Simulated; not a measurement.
System: ScPt₃, space group Pm-3m (No. 221) (cell built by us, not taken from a database).

Starting cell:
```xyz
4
Lattice="3.9516 0.0000 0.0000 0.0000 3.9516 0.0000 0.0000 0.0000 3.9516" Properties=species:S:1:pos:R:3 pbc="T T T"
Sc    0.0000    0.0000    0.0000
Pt    0.0000    1.9758    1.9758
Pt    1.9758    1.9758    0.0000
Pt    1.9758    0.0000    1.9758
```

Calculation: plane-wave density functional theory, PAW datasets, Gaussian smearing 0.15 eV: harmonic lattice thermodynamics at fixed volume from displacements in the supercell given; kB is Boltzmann's constant. Level: PBEsol, no spin polarisation.

PAW set soft_2; wave cutoff 420 eV; k mesh of unit cell 8×8×8; supercell (2, 2, 2).

What does the calculation give for the phonon free energy, phonon entropy and phonon heat capacity against temperature? The temperature takes the values 100, 200, 300, 400, 500, 600, 700, 800, 900, 1000 K.

The phonon free energy falls from 23 meV/atom at temperature 100 K to −415 meV/atom at 1000 K. The phonon entropy rises from 1.483 kB/atom at temperature 100 K to 7.830 kB/atom at 1000 K. The phonon heat capacity rises from 2.047 kB/atom at temperature 100 K to 2.986 kB/atom at 1000 K. The zero point phonon energy is 28.1 meV/atom.

```
temperature (K)  phonon free energy (meV/atom)  phonon entropy (kB/atom)  phonon heat capacity (kB/atom)
            100                             23                     1.483                           2.047
            200                              3                     3.157                           2.691
            300                            -29                     4.286                           2.855
            400                            -70                     5.117                           2.917
            500                           -117                     5.771                           2.946
            600                           -169                     6.310                           2.962
            700                           -226                     6.767                           2.972
            800                           -286                     7.164                           2.979
            900                           -349                     7.515                           2.983
           1000                           -415                     7.830                           2.986
```

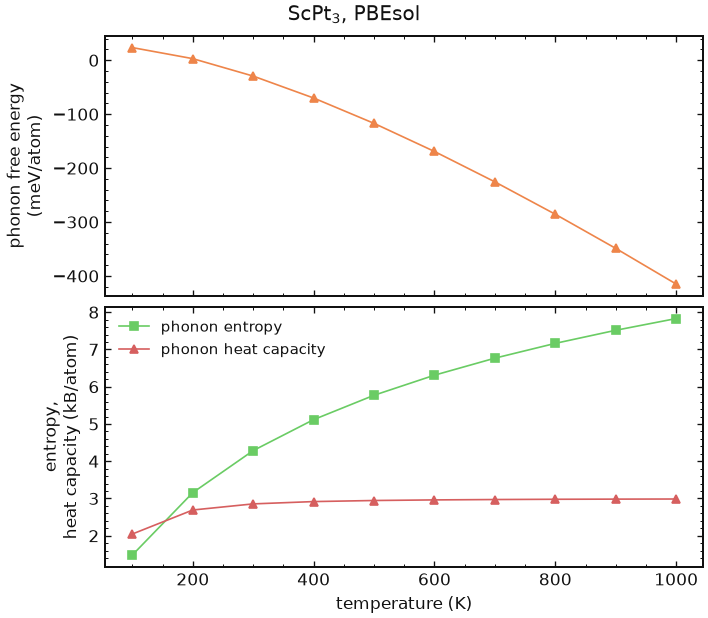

Note: a metal or a gap under 0.1 eV, low and unstable modes depend on mesh and smearing.

The PBEsol phonon run behind this needed 4 min of wall time on 4 threads of Arm Neoverse V1, with a peak memory of 4.7 GiB. The command was `dft run input.yaml --threads 4 --pin off --max-ram 8192MiB --backend cpu --events-out ev --progress --plain --runs-dir out`. The host was shared, so the time is rough. The program was a development build.
